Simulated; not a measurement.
**Two runs on Ru**

System: Ru (Pm-3m, 1 atom in the cell).
Method of the first run: DFT, r2SCAN, plane waves (500 eV) with PAW, scalar-relativistic, spin-polarised.

Text and figures count atoms from 1; the logs count them from 0 in places.

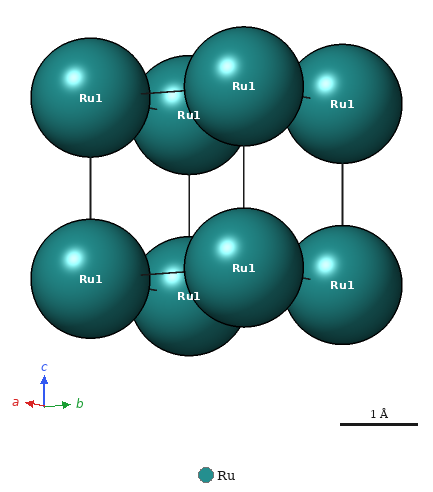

The structure (spheres-only view of the cell of the calculation, seen at an oblique angle; atoms are numbered from 1 in the order of the input).

### Input, the first run
```yaml
crystal:
  lattice:
    - [2.3865230878, 0.0, 0.0]
    - [0.0, 2.3865230878, 0.0]
    - [0.0, 0.0, 2.3865230878]
  atoms:
    - { symbol: Ru, position: [0.0, 0.0, 0.0], spin: 1.0 }
hamiltonian:
  xc: r2scan
  pseudopotentials:
    kind: paw
    paw:
      Ru: "pseudopotentials/Ru.paw"
basis:
  ecutwfc: 500
  fft_grid_basis: typed
kpoints:
  mp_grid: { grid: [14, 14, 14], shift: [0, 0, 0] }
magnetization:
  spin_polarized: true
scf:
  occupations: { method: fermi_dirac, width: 0.05 }
  lower_state_search: "off"
output:
  stress: true
```

Command:
```bash
dft run input.yaml --threads 2 --pin off --max-ram 6144MiB --backend cpu --events-out ev --progress --plain --runs-dir out
```

Hardware: 2 threads of Arm Neoverse V1, 24 GiB of memory available, shared host.

### Output, shortened to warnings, some set-up lines, iterations and results (the first run)
```
WARN: the starting moments were not kept: the SCF closed with an absolute magnetisation of 1.3e-5 μB, where they sum to 1 μB in size (1 site). That is at most 0.1 of that sum. Measured as dr2_m measures the in/out step, that magnetisation stands 9.8e-11 eV from none, at or under the dr2_threshold of 1.0e-7 eV: it is no larger than a step whose dr2_m would equal this threshold. The system may hold …
Basis set: ecut = 500 eV, 341 PW (Γ), exchange–correlation on 72×72×72 points (64 copies of the dense FFT grid, shifted against one another)
Symmetry: 48 space group operations
k-points: 120 of 2744
Initial density: superposition of atomic densities (chi_scale 0.1, normalization cell)
[...]
SCF iter   1: F=-5888.988037 eV  HF=-5889.394143 eV  |F-HF|=4.06e-1  |Δ(HF+E_count)|=         —  Δρ=7.24e-2 (↑7.24e-2 ↓2.77e-2)  dr2=7.38e-1  dr2_τ=1.70e-2  dr2_m=1.87e-1  …
SCF iter   2: F=-5889.189403 eV  HF=-5889.279837 eV  |F-HF|=9.04e-2  |Δ(HF+E_count)|=   1.14e-1  Δρ=5.02e-2 (↑5.02e-2 ↓2.11e-2)  dr2=2.89e-1  dr2_τ=5.07e-3  dr2_m=1.10e-1  …
SCF iter   3: F=-5889.298560 eV  HF=-5889.257283 eV  |F-HF|=4.13e-2  |Δ(HF+E_count)|=   2.26e-2  Δρ=2.46e-2 (↑2.46e-2 ↓2.21e-2)  dr2=1.03e-2  dr2_τ=2.64e-3  dr2_m=6.41e-2  …
SCF iter   4: F=-5889.305547 eV  HF=-5889.281811 eV  |F-HF|=2.37e-2  |Δ(HF+E_count)|=   2.45e-2  Δρ=1.94e-2 (↑1.77e-2 ↓1.94e-2)  dr2=2.15e-3  dr2_τ=8.78e-4  dr2_m=4.16e-2  …
SCF iter   5: F=-5889.309329 eV  HF=-5889.296519 eV  |F-HF|=1.28e-2  |Δ(HF+E_count)|=   1.47e-2  Δρ=1.50e-2 (↑1.49e-2 ↓1.50e-2)  dr2=9.00e-6  dr2_τ=5.05e-4  dr2_m=2.80e-2  …
[... 10 lines ...]
SCF iter  16: F=-5889.323848 eV  HF=-5889.323843 eV  |F-HF|=4.47e-6  |Δ(HF+E_count)|=   5.78e-6  Δρ=2.76e-5 (↑2.76e-5 ↓2.73e-5)  dr2=3.82e-9  dr2_τ=1.02e-8  dr2_m=9.20e-8  …
SCF iter  17: F=-5889.323849 eV  HF=-5889.323848 eV  |F-HF|=8.85e-7  |Δ(HF+E_count)|=   5.08e-6  Δρ=8.13e-6 (↑8.13e-6 ↓7.87e-6)  dr2=4.02e-10  dr2_τ=8.22e-10  dr2_m=7.71e-9  …
SCF iter  18: F=-5889.323849 eV  HF=-5889.323849 eV  |F-HF|=3.63e-7  |Δ(HF+E_count)|=   6.25e-7  Δρ=4.78e-6 (↑4.78e-6 ↓4.67e-6)  dr2=7.90e-11  dr2_τ=2.74e-10  dr2_m=2.72e-9  …
SCF iter  19: F=-5889.323849 eV  HF=-5889.323849 eV  |F-HF|=2.16e-10  |Δ(HF+E_count)|=   4.38e-7  Δρ=2.55e-7 (↑2.55e-7 ↓2.15e-7)  dr2=3.40e-12  dr2_τ=5.01e-13  dr2_m=4.36e-12 …
SCF 1 converged in 19 iterations: F = -5889.323849 eV  dr2 = 3.40e-12
this state was not tested for a lower state beside it, because the mixer in use, unlike msr1, does not test its closes by its own steps (another_mixer; see scf.mixing.algorithm and scf.lower_state_search)
SCF converged after 19 iterations
Magnetization: -0.0000 μB (8.0000 up, 8.0000 down)
Absolute magnetization: 0.0000 μB (∫|ρ↑−ρ↓|, with the PAW one-centre terms)
Spin contamination: 0.0000 ħ² per cell (⟨S²⟩ above its minimum at these occupations)
Per-site moments (μB) at R_I (Å): [(-1.1702287259605277e-5, 0.9844407737175)]
Free energy (F): -5889.323849 eV
Harris-Foulkes:  -5889.323849 eV  (|F-HF|=2.16e-10)
Internal energy: -5889.313828 eV  (E = F + TS)
E sigma→0 (E₀):  -5889.318839 eV
Entropy (-TS):   -0.010021 eV (-10.021 meV/atom)
Fermi energy:    23.706147 eV
--- Per-component energies (eV) ---
  E_band       = -67.483089
  E_kinetic    = 521.843807
  E_local      = -1345.233851  (includes V_loc(G=0)·N_el)
  E_nonlocal   = 346.899019
  E_hartree    = 445.053639
  E_xc         = -185.366952
  E_vxc        = -268.507278  (∫ρ·V_xc dr)
  E_paw        = -3480.902843  (= ΣΔE_a)
  E_vpaw       = -231.475375  (= ΣTr[D̂ρ^β])
  E_aug_tail   = 0.000084  (compensation charges beyond the density's cutoff)
  E_vtau       = 18.883200  (kinetic-family band-sum trace: ∫τ·v_τ [+ j·A + Jᵃ·Aᵃ] dr)
  E_ewald      = -2191.295776
  E_core_change = -0.310956  (= ΣΔE_core)
  E_smearing   = -0.010021  (= −TS)
  E_closure    = 0.000000  (closes the sum)
  Σ components = -5889.323849   (vs F -5889.323849, Δ=0.00e0)
--- Stress (GPa, compression-positive) ---
       41.705043       0.000000       0.000000
        0.000000      41.705043       0.000000
        0.000000       0.000000      41.705043
  P = ⅓ Tr σ = 41.7050 GPa (417.050 kbar)
```

For the second run the input was changed thus:
```diff
-    - [2.3865230878, 0.0, 0.0]
-    - [0.0, 2.3865230878, 0.0]
-    - [0.0, 0.0, 2.3865230878]
+    - [2.5862912095, 0.0, 0.0]
+    - [0.0, 2.5862912095, 0.0]
+    - [0.0, 0.0, 2.5862912095]
+  write_density: true
+  write_potential: true
+  elf: true
+  volumetric_format: npy
```

How does the second run compare with the first run?

With the same functional and potentials, the second run lies 84.8 meV per atom lower. The net moment of the cell goes from 0.00 to 0.19 μB. The pressure goes from 41.71 to −20.39 GPa. The volume per atom goes from 13.59 to 17.30 Å³. The SCF takes 53 iterations against 19. The plane waves at Γ go from 341 to 461. On the same kind of shared host the second run took about 4.8 times as long.

### Output, shortened to warnings, some set-up lines, iterations and results (the second run)
```
Basis set: ecut = 500 eV, 461 PW (Γ), exchange–correlation on 80×80×80 points (64 copies of the dense FFT grid, shifted against one another)
Symmetry: 48 space group operations
k-points: 120 of 2744
Initial density: superposition of atomic densities (chi_scale 0.1, normalization cell)
[...]
SCF iter   1: F=-5888.914562 eV  HF=-5889.609364 eV  |F-HF|=6.95e-1  |Δ(HF+E_count)|=         —  Δρ=6.04e-2 (↑6.04e-2 ↓2.69e-2)  dr2=1.10e0  dr2_τ=1.71e-2  dr2_m=1.05e-1  …
SCF iter   2: F=-5889.233575 eV  HF=-5889.421289 eV  |F-HF|=1.88e-1  |Δ(HF+E_count)|=   1.88e-1  Δρ=3.86e-2 (↑3.86e-2 ↓1.83e-2)  dr2=4.13e-1  dr2_τ=4.61e-3  dr2_m=5.43e-2  …
SCF iter   3: F=-5889.396835 eV  HF=-5889.363865 eV  |F-HF|=3.30e-2  |Δ(HF+E_count)|=   5.74e-2  Δρ=1.47e-2 (↑1.35e-2 ↓1.47e-2)  dr2=1.21e-2  dr2_τ=2.87e-3  dr2_m=2.67e-2  …
SCF iter   4: F=-5889.397496 eV  HF=-5889.392850 eV  |F-HF|=4.65e-3  |Δ(HF+E_count)|=   2.90e-2  Δρ=1.30e-2 (↑7.00e-3 ↓1.30e-2)  dr2=8.01e-3  dr2_τ=5.49e-4  dr2_m=1.50e-2  …
SCF iter   5: F=-5889.402177 eV  HF=-5889.396746 eV  |F-HF|=5.43e-3  |Δ(HF+E_count)|=   3.90e-3  Δρ=7.90e-3 (↑7.90e-3 ↓7.72e-3)  dr2=3.23e-5  dr2_τ=3.04e-4  dr2_m=9.66e-3  …
[... 44 lines ...]
SCF iter  50: F=-5889.408641 eV  HF=-5889.408641 eV  |F-HF|=4.55e-9  |Δ(HF+E_count)|=   9.32e-6  Δρ=8.23e-6 (↑8.23e-6 ↓7.33e-6)  dr2=1.63e-8  dr2_τ=1.18e-9  dr2_m=3.69e-9  …
SCF iter  51: F=-5889.408641 eV  HF=-5889.408641 eV  |F-HF|=2.76e-10  |Δ(HF+E_count)|=   5.27e-8  Δρ=3.13e-6 (↑1.97e-6 ↓3.13e-6)  dr2=1.45e-9  dr2_τ=9.22e-11  dr2_m=6.02e-10  …
SCF iter  52: F=-5889.408641 eV  HF=-5889.408641 eV  |F-HF|=1.18e-10  |Δ(HF+E_count)|=   5.22e-9  Δρ=1.03e-6 (↑1.03e-6 ↓4.47e-7)  dr2=1.98e-10  dr2_τ=1.38e-11  dr2_m=2.67e-11 …
SCF iter  53: F=-5889.408641 eV  HF=-5889.408641 eV  |F-HF|=1.18e-10  |Δ(HF+E_count)|=    0.00e0  Δρ=1.03e-6 (↑1.03e-6 ↓4.47e-7)  dr2=1.98e-10  dr2_τ=1.38e-11  dr2_m=2.67e-11 …
SCF 1 converged in 53 iterations: F = -5889.408641 eV  dr2 = 1.98e-10
SCF converged after 53 iterations
Stability not told: the lowest value that the SCF's own minimisation read on its close, 7.6e-2 (residual 1.2e-6), is positive but too near zero to vouch for directions that it does not look along: no lower mode is shown, and none is ruled out
Magnetization: 0.1932 μB (8.0966 up, 7.9034 down)
Absolute magnetization: 0.2029 μB (∫|ρ↑−ρ↓|, with the PAW one-centre terms)
Spin contamination: 0.0020 ħ² per cell (⟨S²⟩ above its minimum at these occupations)
Per-site moments (μB) at R_I (Å): [(0.1860398895629723, 1.0668451239187502)]
Free energy (F): -5889.408641 eV
Harris-Foulkes:  -5889.408641 eV  (|F-HF|=1.18e-10)
Internal energy: -5889.394571 eV  (E = F + TS)
E sigma→0 (E₀):  -5889.401606 eV
Entropy (-TS):   -0.014070 eV (-14.070 meV/atom)
Fermi energy:    17.429917 eV
--- Per-component energies (eV) ---
  E_band       = -156.196575
  E_kinetic    = 512.419792
  E_local      = -1586.816917  (includes V_loc(G=0)·N_el)
  E_nonlocal   = 345.341713
  E_hartree    = 523.878207
  E_xc         = -181.980751
  E_vxc        = -263.495659  (∫ρ·V_xc dr)
  E_paw        = -3479.888181  (= ΣΔE_a)
  E_vpaw       = -230.043354  (= ΣTr[D̂ρ^β])
  E_aug_tail   = 0.000081  (compensation charges beyond the density's cutoff)
  E_vtau       = 18.640790  (kinetic-family band-sum trace: ∫τ·v_τ [+ j·A + Jᵃ·Aᵃ] dr)
  E_ewald      = -2022.037558
  E_core_change = -0.310956  (= ΣΔE_core)
  E_smearing   = -0.014070  (= −TS)
  E_closure    = 0.000000  (closes the sum)
  Σ components = -5889.408641   (vs F -5889.408641, Δ=0.00e0)
--- Stress (GPa, compression-positive) ---
      -20.392433       0.000000       0.000000
        0.000000     -20.392433      -0.000000
        0.000000       0.000000     -20.392433
  P = ⅓ Tr σ = -20.3924 GPa (-203.924 kbar)
```

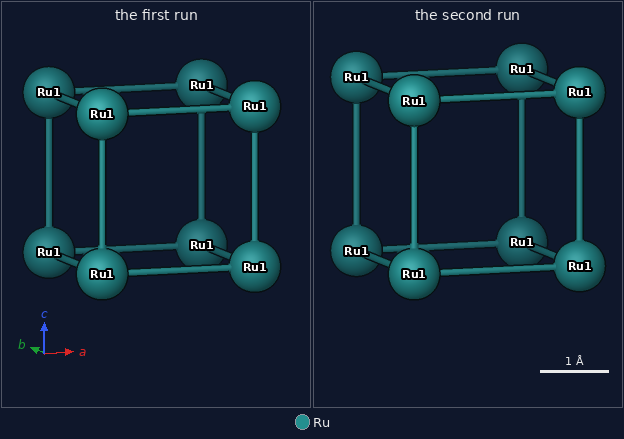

The two input geometries at one scale (ball-and-stick view of the cell of the calculation, seen slightly off an axis). The atoms keep their places relative to the cell (all moves are under 0.005 Å). The volume changes by +27.3 %, with a = b = c 2.387 → 2.586 Å (+8.4 %). Among the contacts that change: Ru1–Ru1 2.387 → 2.586 Å.

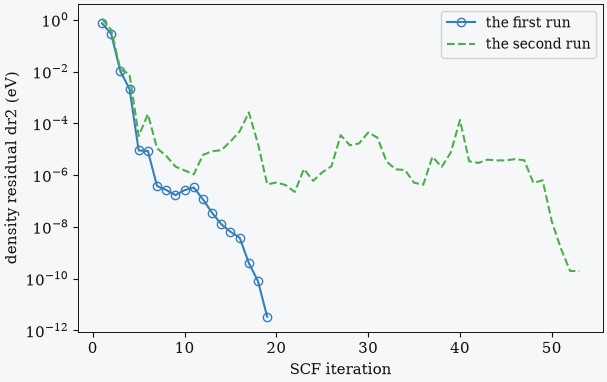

Convergence of the two runs: density residual dr2 against the SCF iteration. The first run takes 19 iterations in all, and the second run takes 53.

### The two runs side by side

```csv
quantity,the first run,the second run
outcome,converged,converged
free energy per atom (eV),−5889.3238,−5889.4086
"energy per atom, smearing taken to zero (eV)",−5889.3188,−5889.4016
net moment of the cell (μB),0.00,0.19
absolute moment of the cell (μB),0.00,0.20
pressure (GPa),41.71,−20.39
volume per atom (Å³),13.59,17.30
SCF iterations,19,53
irreducible k-points,120,120
plane waves at Γ,341,461
wall time (shared host),7.9 s,38 s
```

For the first run: Warnings: starting moments were lost or changed; no lower state was ruled out. The cell is under a pressure of 42 GPa at this level, so it is not at its volume of zero pressure. For the second run: The cell is under a tension of 20 GPa at this level, so it is not at its volume of zero pressure.
